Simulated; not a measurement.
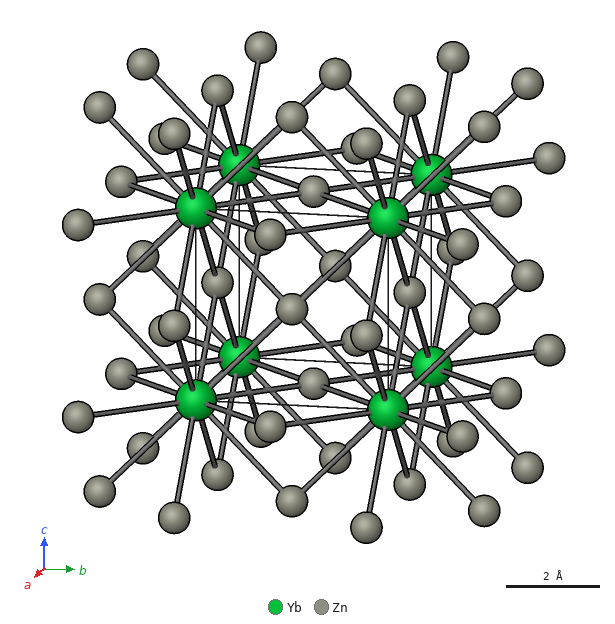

An orthographic ball-and-stick view of the structure, slightly off an axis. Lines trace the edges of the conventional unit cell. The first bonded neighbours in the surrounding cells are also shown.

YbZn₃, Cu₃Au (L1₂) type, space group Pm-3m (No. 221), a = 4.281 Å, b = 4.281 Å, c = 4.281 Å, α = 90.00°, β = 90.00°, γ = 90.00°. The initial geometry was a structure type filled with these elements by a generator (whether the compound takes this form wasn't checked). Earlier steps of the study, as a rule a relaxation of our own, may have changed the cell and positions, so they can lie some per cent off the listed ones. It went into a calculation with the program.

This one geometry was computed with an electronic-structure code (DFT, plane waves, PAW) at five levels of theory: r2SCAN, LDA, PBE, PBE with spin-orbit coupling and PBEsol.

> Which level gives the highest pressure at this volume, and what does that say about its equilibrium volume?

Highest: PBE (0.0 GPa) and PBE with spin-orbit coupling (-0.4 GPa), which points to the largest equilibrium volume. Lowest, with the smallest volume: LDA (-6.2 GPa). Levels within 0.5 GPa of each other can't be told apart.

> How does the band gap change with the level of theory?

All levels give a metal.

> Collect the results in a table.

| level | cutoff (eV) | k-mesh of the run's cell | gap (eV) | pressure (GPa) |
| --- | --- | --- | --- | --- |
| r2SCAN | 500 | 8×8×8 | metal | -2.5 |
| LDA | 420 | 8×8×8 | metal | -6.2 |
| PBE | 420 | 8×8×8 | metal | 0.0 |
| PBE with spin-orbit coupling | 420 | 8×8×8 | metal | -0.4 |
| PBEsol | 420 | 8×8×8 | metal | -3.6 |

Gaps are taken on the k-mesh or band path of each run.

Wall times with 4 atoms in the input: LDA single point, 3.9 s; PBEsol single point, 4.6 s; r2SCAN single point, 12 s; PBE single point, 22 s; PBE single point with spin-orbit coupling, 46 s. They ran on 2 threads of Arm Neoverse V2. Launch command: `dft run input.yaml --threads 2 --pin off --max-ram 2662MiB --backend cpu --events-out ev --progress --plain --runs-dir out`. Each time covers all that its run computed. The hosts were shared with other jobs. The program was a development build.
